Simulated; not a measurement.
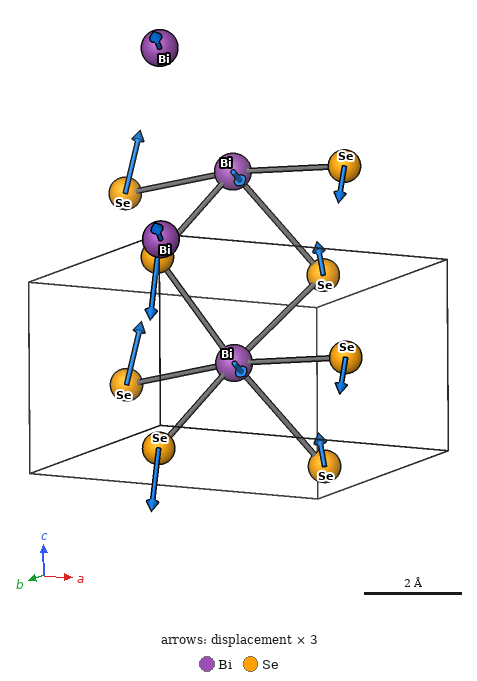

A relaxation of solid BiSe$_{2}$ (built on the MgF2-58 type type). The starting structure is drawn; blue arrows show the displacements (the part carried along by the change of the cell is left out), 3 times their true length.

The picture is a ball-and-stick view of the cell of the calculation, repeated 1 × 1 × 2 with one cell outlined, seen from a free direction.

Case: shaken.

Computed with an electronic-structure code, DFT, PBEsol, plane waves, PAW.

Input
```yaml
crystal:
  lattice:
    - [6.611162917, -0.0077984336, -0.0233017855]
    - [-0.0075165034, 6.3633638902, 0.0412977929]
    - [-0.0143998958, 0.0264782031, 4.0478565026]
  atoms:
    - { symbol: Bi, position: [0.472800209, 0.4733909698, 0.5082635075] }
    - { symbol: Bi, position: [0.0144143108, 0.018669767, -0.0209510487] }
    - { symbol: Se, position: [0.6804189854, 0.0769608384, 0.464858103] }
    - { symbol: Se, position: [0.3002585466, 0.9172160581, 0.4833676354] }
    - { symbol: Se, position: [0.1901014101, 0.4324608431, 0.0141697585] }
    - { symbol: Se, position: [0.824552285, 0.5611546751, 0.0366377745] }
kpoints:
  mp_grid: { grid: [4, 4, 4] }
hamiltonian:
  xc: pbesol
scf:
  occupations: { method: fermi_dirac, width: 0.05 }
relax:
  f_tol: 0.01
  cell: {}
  max_steps: 120
```

Run as
```bash
dft run input.yaml --threads 2 --pin off --max-ram 2211MiB --backend cpu --events-out ev --progress --plain --runs-dir out
```

Question: What did the optimiser do to the structure, and how much energy did it gain?

Answer: The atom that moves furthest relative to the cell is Se5 (0.49 Å roughly along [−1 0 −3]). Largest moves by element: Se 0.49 Å, Bi 0.22 Å. The volume changes by −5.5 %, with a 6.611 → 6.268 Å (−5.2 %), b 6.364 → 6.307 Å (−0.9 %), c 4.048 → 4.152 Å (+2.6 %), α 89.3° → 90.0°, β 90.4° → 101.4°, γ 90.1° → 90.0°. Some distances before and after: Bi1–Se6 3.201 → 2.953 Å, Bi2–Se6 3.174 → 2.929 Å, Bi1–Se5 2.742 → 2.953 Å, Bi1–Se5 (another image) 2.792 → 2.934 Å. Among the angles between lasting bonds that change: Bi2–Se3–Se4 127.4° → 98.2°, Bi1–Se5–Se6 125.5° → 98.3°, Bi2–Se4–Se3 120.7° → 98.2°. The space group (tolerance 0.01 Å) goes from P1 (No. 1) to P2_1/c (No. 14). Over 9 accepted moves (11 points after the start) the energy falls by 109 meV per atom. The largest force component goes from 1.7 to 0.0057 eV/Å. The pressure goes from 0.28 to 0.02 GPa. The line search rejected the trial step at point 2 of the run, counted from 0. The SCF was repeated once at an unchanged geometry on a basis and grid sized afresh for the cell, which shifted the energy by 0.1 meV per atom at most.

Limits of the set-up: the k-point mesh may be coarse for a cell with partly filled bands.

The PBEsol relaxation behind this (6 atoms in its input) took 6.2 min on 2 threads of Arm Neoverse N1, with a peak memory of 0.57 GiB. The host was shared, and the program was a development build.
